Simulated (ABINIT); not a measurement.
Si₂W

```cif
data_structure
_symmetry_space_group_name_H-M 'P 1'
_symmetry_Int_Tables_number 1
_cell_length_a 5.8902
_cell_length_b 5.8902
_cell_length_c 5.8902
_cell_angle_alpha 90.000
_cell_angle_beta 90.000
_cell_angle_gamma 90.000
_cell_volume 204.36
loop_
_atom_site_label
_atom_site_type_symbol
_atom_site_fract_x
_atom_site_fract_y
_atom_site_fract_z
_atom_site_occupancy
Si1 Si 0.25000 0.25000 0.25000 1
Si2 Si 0.75000 0.75000 0.25000 1
Si3 Si 0.75000 0.25000 0.75000 1
Si4 Si 0.25000 0.75000 0.75000 1
Si5 Si 0.75000 0.25000 0.25000 1
Si6 Si 0.25000 0.75000 0.25000 1
Si7 Si 0.25000 0.25000 0.75000 1
Si8 Si 0.75000 0.75000 0.75000 1
W1 W 0.00000 0.00000 0.00000 1
W2 W 0.50000 0.50000 0.00000 1
W3 W 0.50000 0.00000 0.50000 1
W4 W 0.00000 0.50000 0.50000 1
```

Space group Fm-3m; a structure from a database of computed crystals, not necessarily the ambient phase; a generated structure, not necessarily the stable one.

Method: Kohn-Sham DFT of a periodic cell, PBE, JTH PAW PBE v2.0 (ABINIT).

Q: Predict the valence pseudo-density between the atoms.

A: Si–W (2.55 Å): the density is about 0.47 e/Å³ at the midpoint.

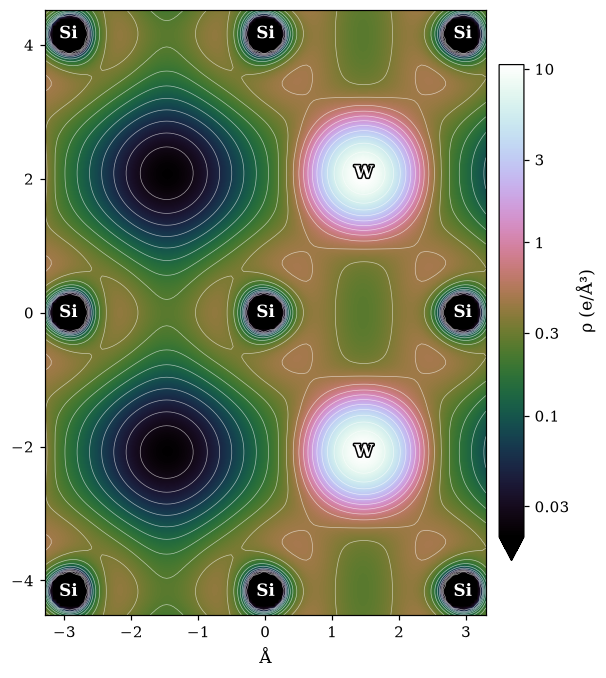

Computed valence pseudo-density on the (101) plane of the conventional cell. 

Core electrons are frozen (PAW), and the valence fields are smoothed inside the atomic spheres.

The ABINIT run behind this (3 atoms in its input) took 30 s of wall time on one thread of Arm Neoverse V2. The command was `abinit run.abi > log 2>&1`. The host was shared with other jobs.
